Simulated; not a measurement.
**Mo: a failed or faulty run and its cure**

System: Mo (Pm-3m, 1 atom in the cell).
Method of run A: DFT, PBEsol, plane waves, PAW, no spin polarisation.

Some settings of this run were made unusual or wrong on purpose. Text and figures count atoms from 1; the logs count them from 0 in places.

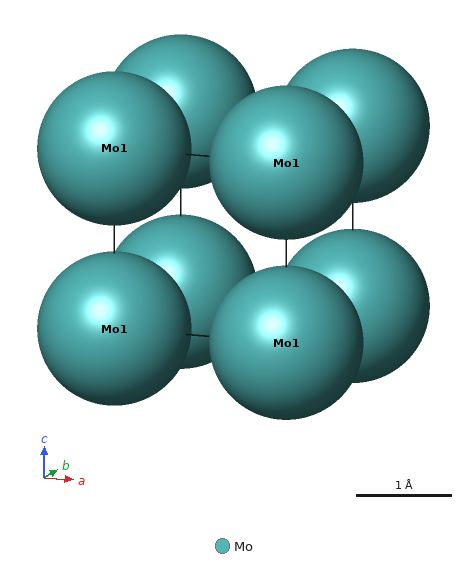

The input geometry (spheres-only view of the cell of the calculation, seen slightly off an axis; atoms are numbered from 1 in the order of the input). An atom can appear more than once, as a periodic image.

## Input file, run A
```yaml
crystal:
  lattice:
    - [1.9407530043, 0.0, 0.0]
    - [0.0, 1.9407530043, 0.0]
    - [0.0, 0.0, 1.9407530043]
  atoms:
    - { symbol: Mo, position: [0.0, 0.0, 0.0] }
kpoints:
  mp_grid: { grid: [15, 15, 15] }
scf:
  occupations: { method: fixed }
  max_iter: 50
hamiltonian:
  xc: pbesol
  pseudopotentials: { kind: paw, core: large }
output:
  forces: true
  stress: true
  eigenvalues: true
```

Launched with:
```bash
dft run input.yaml --threads 1 --pin off --max-ram 2048MiB --backend cpu --events-out ev --progress --plain --runs-dir out
```

Hardware: 1 thread of Arm Neoverse V1, 112 GiB of memory available, shared host.

## Output, shortened to warnings, some set-up lines, iterations and results (run A)
```
Warning: of Mo the run reads no dataset of the core that `hamiltonian.pseudopotentials.core` asks for: this build lists none beside the file that it uses, or the input names that file
WARN: a fill by count may have filled part of one level: at k-index 5 the highest filled band, 48.809994 eV, and the lowest empty band, 48.809994 eV, stand 0.000e0 eV apart, within the solve's uncertainty, 3.162e-4 eV. If they are one level, whatever splits it, however little, can move the result. A smearing (`scf.occupations.method` with a `width`) well over the split that the run's distortions …
Basis set: ecut = 420 eV, 147 PW (Γ), exchange–correlation on 30×30×30 points (8 copies of the dense FFT grid, shifted against one another)
Symmetry: 48 space group operations
k-points: 120 of 3375
Initial density: superposition of atomic densities (neutral atoms: chi_scale 0, normalization atom), corrected by the library's trained network
[...]
SCF iter   1: F=—  HF=-4887.798023 eV  |F-HF|=—  |Δ(HF+E_count)|=         —  Δρ=4.70e-1  dr2=1.30e1  ethr=1.77e-3  ⟨swp⟩=4.9  Hψ=7625  notcnv=0  defer=226
SCF iter   2: F=—  HF=-4881.802657 eV  |F-HF|=—  |Δ(HF+E_count)|=    6.00e0  Δρ=1.56e-1  dr2=9.77e-1  ethr=1.77e-3  ⟨swp⟩=3.9  Hψ=4179  notcnv=0  defer=226
SCF iter   3: F=—  HF=-4881.388378 eV  |F-HF|=—  |Δ(HF+E_count)|=   4.14e-1  Δρ=3.53e-2  dr2=3.23e-2  ethr=1.77e-3  ⟨swp⟩=2.9  Hψ=2569  notcnv=0  defer=227
SCF iter   4: F=—  HF=-4881.376141 eV  |F-HF|=—  |Δ(HF+E_count)|=   1.22e-2  Δρ=2.00e-3  dr2=5.27e-5  ethr=2.31e-4  ⟨swp⟩=2.5  Hψ=2239  notcnv=0  defer=235
SCF iter   5: F=—  HF=-4881.376218 eV  |F-HF|=—  |Δ(HF+E_count)|=   7.65e-5  Δρ=2.46e-4  dr2=1.71e-6  ethr=3.76e-7  ⟨swp⟩=2.1  Hψ=2081  notcnv=0  defer=229
SCF iter   6: F=-4881.376217 eV  HF=-4881.376217 eV  |F-HF|=6.59e-9  |Δ(HF+E_count)|=   9.64e-7  Δρ=1.70e-5  dr2=1.11e-8  ethr=7.14e-10  ⟨swp⟩=9.0  Hψ=8628  notcnv=0
SCF 1 converged in 6 iterations: F = -4881.376217 eV  dr2 = 1.11e-8
SCF converged after 6 iterations
Free energy (F): -4881.376217 eV
Harris-Foulkes:  -4881.376217 eV  (|F-HF|=6.59e-9)
Internal energy: -4881.376217 eV  (E = F + TS)
E sigma→0 (E₀):  -4881.376217 eV
Fermi energy:    50.197394 eV
--- Per-component energies (eV) ---
  E_band       = 273.696471
  E_kinetic    = 506.881016
  E_local      = -289.521656  (includes V_loc(G=0)·N_el)
  E_nonlocal   = 169.424338
  E_hartree    = 149.145549
  E_xc         = -197.176883
  E_vxc        = -248.156098  (∫ρ·V_xc dr)
  E_paw        = -3157.274960  (= ΣΔE_a)
  E_vpaw       = -163.224528  (= ΣTr[D̂ρ^β])
  E_aug_tail   = 0.000035  (compensation charges beyond the density's cutoff)
  E_ewald      = -2063.062954
  E_core_change = 0.209299  (= ΣΔE_core)
  E_smearing   = -0.000000  (= −TS)
  E_closure    = 0.000000  (closes the sum)
  Σ components = -4881.376217   (vs F -4881.376217, Δ=0.00e0)
--- Forces (eV/Å), atoms counted from 1 ---
  atom   1  Mo     0.00000000     0.00000000     0.00000000
  max |Σ_I F_I| component: 2.47e-32 eV/Å
--- Stress (GPa, compression-positive) ---
      977.862683       0.000000       0.000000
        0.000000     977.862683       0.000000
        0.000000       0.000000     977.862683
  P = ⅓ Tr σ = 977.8627 GPa (9778.627 kbar)
```

**Diagnose this run and give a change of the input that cures it.**

The input was spoiled on purpose: fixed occupations whatever the gap (`scf.occupations`). Fixed occupations are valid only where a gap stays open. The program still converged; that alone doesn't make its numbers results for the intended system. Notes on the run: filled and empty bands overlap.

A run of the same system that converges differs from this input as follows (lines with − go, lines with + come):
```diff
-  occupations: { method: fixed }
-  max_iter: 50
+  occupations: { method: fermi_dirac, width: 0.1 }
```

## Output, shortened to warnings, some set-up lines, iterations and results (run B)
```
Warning: of Mo the run reads no dataset of the core that `hamiltonian.pseudopotentials.core` asks for: this build lists none beside the file that it uses, or the input names that file
Basis set: ecut = 420 eV, 147 PW (Γ), exchange–correlation on 30×30×30 points (8 copies of the dense FFT grid, shifted against one another)
Symmetry: 48 space group operations
k-points: 120 of 3375
Initial density: superposition of atomic densities (neutral atoms: chi_scale 0, normalization atom), corrected by the library's trained network
[...]
SCF iter   1: F=—  HF=-4888.437346 eV  |F-HF|=—  |Δ(HF+E_count)|=         —  Δρ=4.76e-1  dr2=1.34e1  ethr=1.77e-3  ⟨swp⟩=6.0  Hψ=9364  notcnv=0
SCF iter   2: F=—  HF=-4882.324108 eV  |F-HF|=—  |Δ(HF+E_count)|=    6.11e0  Δρ=1.53e-1  dr2=9.36e-1  ethr=1.77e-3  ⟨swp⟩=4.3  Hψ=4601  notcnv=0
SCF iter   3: F=—  HF=-4881.931213 eV  |F-HF|=—  |Δ(HF+E_count)|=   3.93e-1  Δρ=3.55e-2  dr2=3.32e-2  ethr=1.77e-3  ⟨swp⟩=3.1  Hψ=2918  notcnv=0  defer=1
SCF iter   4: F=—  HF=-4881.918520 eV  |F-HF|=—  |Δ(HF+E_count)|=   1.27e-2  Δρ=2.05e-3  dr2=5.79e-5  ethr=2.37e-4  ⟨swp⟩=2.6  Hψ=2261  notcnv=0  defer=1
SCF iter   5: F=—  HF=-4881.918572 eV  |F-HF|=—  |Δ(HF+E_count)|=   5.26e-5  Δρ=1.35e-4  dr2=4.49e-7  ethr=4.14e-7  ⟨swp⟩=2.2  Hψ=2122  notcnv=0  defer=1
SCF iter   6: F=-4881.918572 eV  HF=-4881.918572 eV  |F-HF|=1.83e-9  |Δ(HF+E_count)|=   2.03e-7  Δρ=1.23e-5  dr2=3.34e-9  ethr=7.14e-10  ⟨swp⟩=7.1  Hψ=7783  notcnv=0
SCF 1 converged in 6 iterations: F = -4881.918572 eV  dr2 = 3.34e-9
SCF converged after 6 iterations
Free energy (F): -4881.918572 eV
Harris-Foulkes:  -4881.918572 eV  (|F-HF|=1.83e-9)
Internal energy: -4881.903508 eV  (E = F + TS)
E sigma→0 (E₀):  -4881.911040 eV
Entropy (-TS):   -0.015064 eV (-15.064 meV/atom)
Fermi energy:    47.223695 eV
--- Per-component energies (eV) ---
  E_band       = 273.104679
  E_kinetic    = 506.528511
  E_local      = -289.440800  (includes V_loc(G=0)·N_el)
  E_nonlocal   = 169.243560
  E_hartree    = 149.164495
  E_xc         = -197.306587
  E_vxc        = -248.322064  (∫ρ·V_xc dr)
  E_paw        = -3157.239068  (= ΣΔE_a)
  E_vpaw       = -163.234410  (= ΣTr[D̂ρ^β])
  E_aug_tail   = 0.000035  (compensation charges beyond the density's cutoff)
  E_ewald      = -2063.062954
  E_core_change = 0.209299  (= ΣΔE_core)
  E_smearing   = -0.015064  (= −TS)
  E_closure    = -0.000000  (closes the sum)
  Σ components = -4881.918572   (vs F -4881.918572, Δ=0.00e0)
--- Forces (eV/Å), atoms counted from 1 ---
  atom   1  Mo    -0.00000000    -0.00000000     0.00000000
  max |Σ_I F_I| component: 2.47e-32 eV/Å
--- Stress (GPa, compression-positive) ---
      983.602751       0.000000       0.000000
        0.000000     983.602751       0.000000
        0.000000       0.000000     983.602751
  P = ⅓ Tr σ = 983.6028 GPa (9836.028 kbar)
```

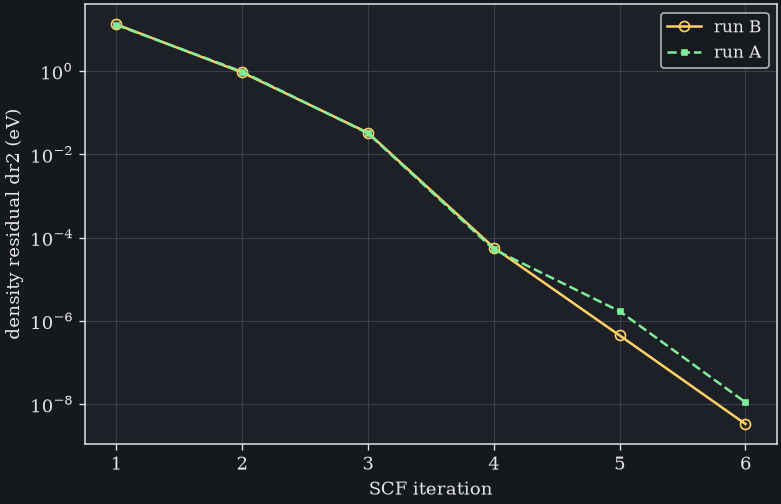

Convergence of the two runs: density residual dr2 against the SCF iteration. Run B takes 6 iterations in all, and run A takes 6.

## The two runs side by side

| quantity | run A | run B |
| --- | --- | --- |
| outcome | converged | converged |
| free energy per atom (eV) | −4881.3762 | −4881.9186 |
| energy per atom, smearing taken to zero (eV) | −4881.3762 | −4881.9110 |
| pressure (GPa) | 977.86 | 983.60 |
| largest force (eV/Å) | 0.000 | 0.000 |
| SCF iterations | 6 | 6 |
| irreducible k-points | 120 | 120 |
| plane waves at Γ | 147 | 147 |
| wall time (shared host) | 1.6 s | 1.4 s |

The energy of run B (smearing taken to zero) is 534.8 meV per atom lower, which comes mainly from the change of smearing; a solver setting shouldn't move a converged energy. The pressure goes from 977.86 to 983.60 GPa. The number of SCF iterations is the same.

Notes on run B: The cell is under a pressure of 984 GPa at this level, so it is not at its volume of zero pressure.
